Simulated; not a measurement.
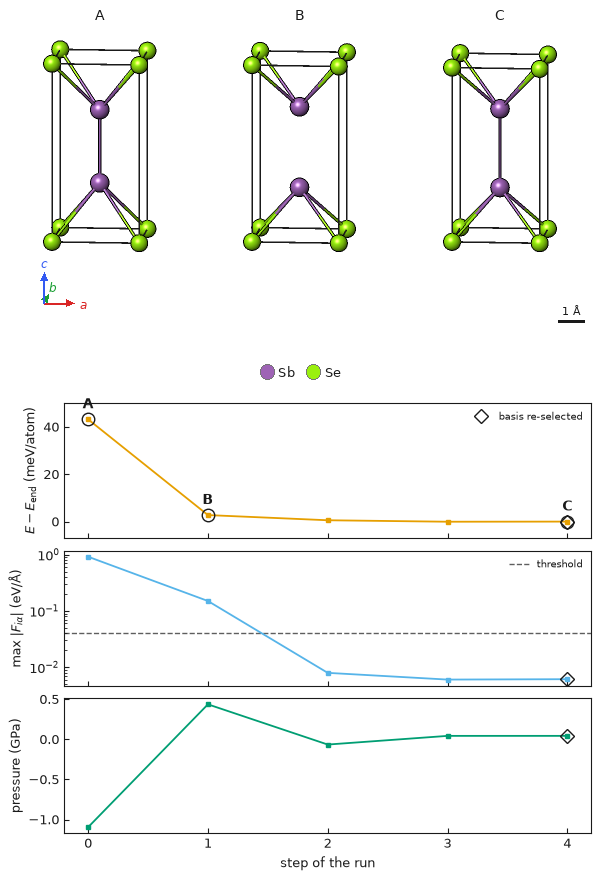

Frames of a relaxation of solid Sb₂Se (a generated structure, set up in P4/mmm) (coarse preliminary run), marked on the history of the run. The picture is a ball-and-stick view of the cell of the calculation, seen from a free direction.

All numbers below come from an electronic-structure code, DFT PBE, scalar-relativistic, plane waves, PAW. (plane-wave cutoff 420 eV; k-point mesh 6 × 6 × 4; occupations gaussian; smearing width 0.1 eV; no spin polarisation; cell and atoms relaxed; force threshold 0.04 eV/Å; at most 70 steps)

Q: Describe the path.

A: The largest moves relative to the cell, 0.14 Å, are those of Sb atoms. Se stays in place. The drawn cell changes as follows: a = b 3.425 → 3.445 Å (+0.6 %), c 7.068 → 6.913 Å (−2.2 %); the volume changes by −1.1 %. Among the contacts that change: Sb–Sb 2.898 → 3.122 Å, Sb–Se 3.196 → 3.086 Å. Bond angles that change, for instance: Se–Sb–Se 98.6° → 104.2°, Se–Sb–Se 64.8° → 67.8°, Sb–Sb–Se 130.7° → 127.9°. The space group stays P4/mmm (No. 123). Over 3 accepted moves (4 points after the start) the energy falls by 43.2 meV per atom. The largest force component goes from 0.92 to 0.0062 eV/Å. Pressure: −1.10 GPa at the start and 0.04 GPa at the end. At 1 point the geometry stayed and the basis and grid were re-selected for the new cell (energy shift of 0.1 meV per atom at most each time). Energy changes below include the shifts from bases selected anew. From step 0 to 1: Sb atoms move most (0.16 Å), volume −1.8 %, energy −40.4 meV per atom. From step 1 to 4: Sb atoms move most (0.02 Å), volume +0.7 %, energy −2.8 meV per atom.

```csv
step,"E − E(0), meV/atom","largest force component, eV/Å","pressure, GPa","volume, Å³/atom",note
0,0.00,0.9187,-1.10,27.642,
1,-40.42,0.1504,0.44,27.157,
2,-42.61,0.0080,-0.07,27.339,
3,-43.23,0.0061,0.04,27.342,
4,-43.17,0.0062,0.04,27.342,"same geometry, new basis"
```

Limits of the set-up: without a dispersion correction the spacing of layers or molecules that only dispersion holds together is unreliable.

Timing: the PBE cell relaxation behind this (3 atoms in its input) took 20 s on one thread of Arm Neoverse V1, with a peak memory of 0.38 GiB. Command: `dft run input.yaml --threads 1 --pin off --max-ram 2560MiB --backend cpu --events-out ev --progress --plain --runs-dir out`. The host was shared with other jobs. The program was a development build.
